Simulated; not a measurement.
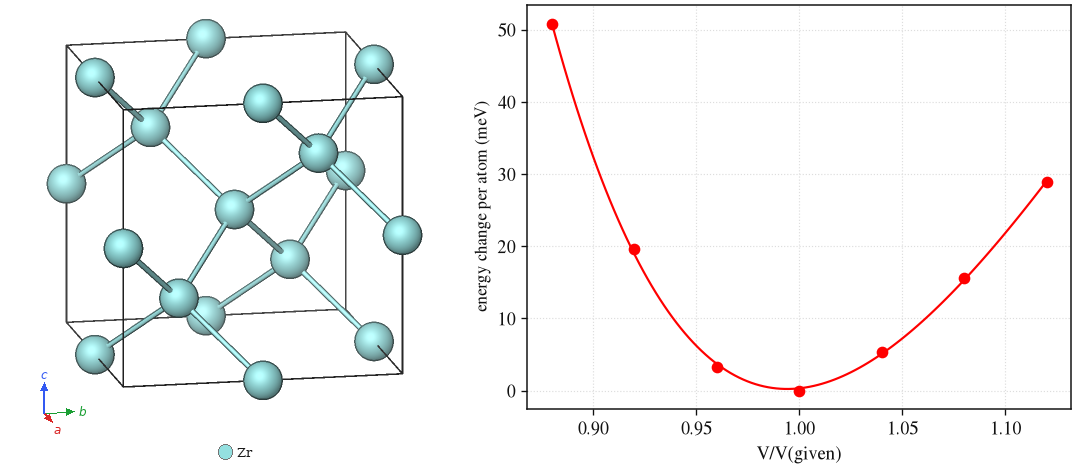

The picture above shows the energy change per atom against V/V(given) for Zr, space group Fd-3m (No. 227). The conventional cell is drawn beside the plot.

The given structure:
```
Zr
1.0
     0.00000    3.15581    3.15581
     3.15581    0.00000    3.15581
     3.15581    3.15581    0.00000
Zr
2
Direct
  0.12500 0.12500 0.12500
  0.87500 0.87500 0.87500
```

Computed with an electronic-structure code: plane-wave DFT, scalar-relativistic PAW made under PBE with cores redone for the functional, no dispersion; the given relaxed cell is scaled uniformly, energy at zero smearing counts from the unscaled cell, pressure at the given Fermi-Dirac smearing is positive in compression. Level: PBE, spin-polarised. The state reached is ferromagnetic.

- wave cutoff: 420 eV
- smearing width: 0.05 eV
- k mesh: 10×10×10

V(given) is 31.43 Å³/atom.

From this curve and the settings, what does the calculation give for the pressure and largest site moment at the same points?

The pressure falls from 4.96 GPa at V/V(given) 0.88 to −1.80 GPa at 1.12, and changes sign near 1.00. The largest site moment rises from 0.35 μB at V/V(given) 0.88 to 0.68 μB at 1.12.

| V/V(given) | pressure (GPa) | largest site moment (μB) |
| --- | --- | --- |
| 0.88 | 4.96 | 0.35 |
| 0.92 | 2.97 | 0.38 |
| 0.96 | 1.22 | 0.42 |
| 1.00 | −0.08 | 0.45 |
| 1.04 | −0.93 | 0.49 |
| 1.08 | −1.48 | 0.57 |
| 1.12 | −1.80 | 0.68 |

Caveats: search for a lower magnetic state is off.

Time and hardware: 7 timed runs behind this (PBE equation of state; inputs of 2 atoms) took 4.5 to 7.2 s of wall time each (median 5.4 s), on 2 threads of Arm Neoverse V1. Launch command: `dft run input.yaml --threads 2 --pin off --max-ram 6144MiB --backend cpu --events-out ev --progress --plain --runs-dir out`. The hosts were shared with other jobs. The program was a development build.
